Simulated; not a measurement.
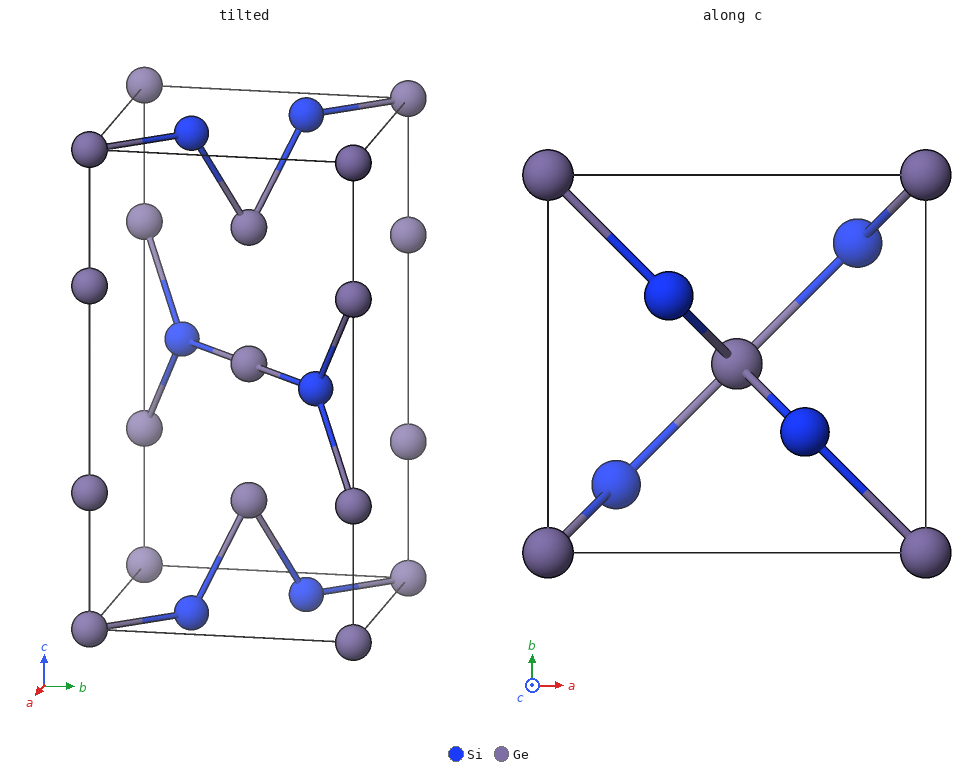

We look at a ball-and-stick model of the crystal slightly off an axis and along the c axis. The conventional unit cell is drawn as a box. Cell: a = 5.14 Å, b = 5.14 Å, c = 9.43 Å, α = 90.00°, β = 90.00°, γ = 90.00°.

The initial geometry was a random cell made by a generator, so it need not be a real form of the compound. Earlier steps of the study may have refined or changed the cell and positions. It went into a calculation with the program.

### In words:

Composition: Si$_{2}$Ge$_{3}$. Its lattice is primitive tetragonal, its space group P4_2/mnm (No. 136). It has 10 atoms to the cell (4 Si, 6 Ge). The neighbours of Si are three Ge in a trigonal planar arrangement at about 2.3 to 2.4 Å. Ge is linked to two Si at about 2.3 to 2.4 Å. The bonds build Si2Ge3 chains.

Level of theory and settings: DFT PBE, scalar-relativistic, plane waves, PAW, a cutoff energy of 420 eV, k-mesh 8×8×4, Gaussian smearing of 0.1 eV, no spin polarisation.

### What does the calculation say: metal or gapped?

No gap: in this calculation bands cross the Fermi level.

### Estimate the Bader charges.

Si +0.15 e; Ge -0.21 to -0.04 e.

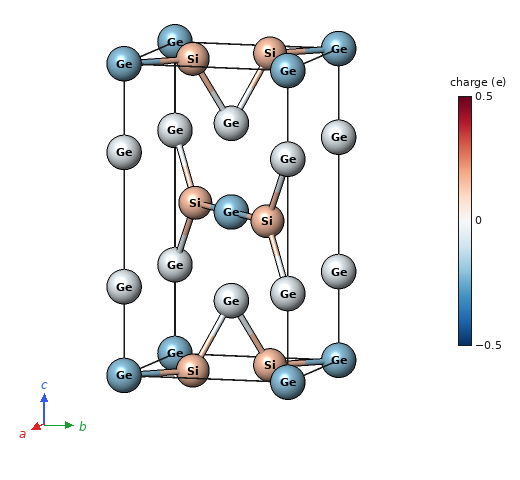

The atoms coloured by those charges. The run's cell of 10 atoms is drawn.

### Can this geometry be taken as optimised?

Yes. The largest force is 0.01 eV/Å. The pressure is 0.0 GPa, close to zero.

The PBE single point behind this (10 atoms in its input) took 4 min of wall time on one thread of Arm Neoverse V2, with a peak memory of 1.4 GiB. Launch command: `dft run input.yaml --threads 1 --pin off --max-ram 2560MiB --backend cpu --events-out ev --progress --plain --runs-dir out`. The host was shared with other jobs. The program was a development build.
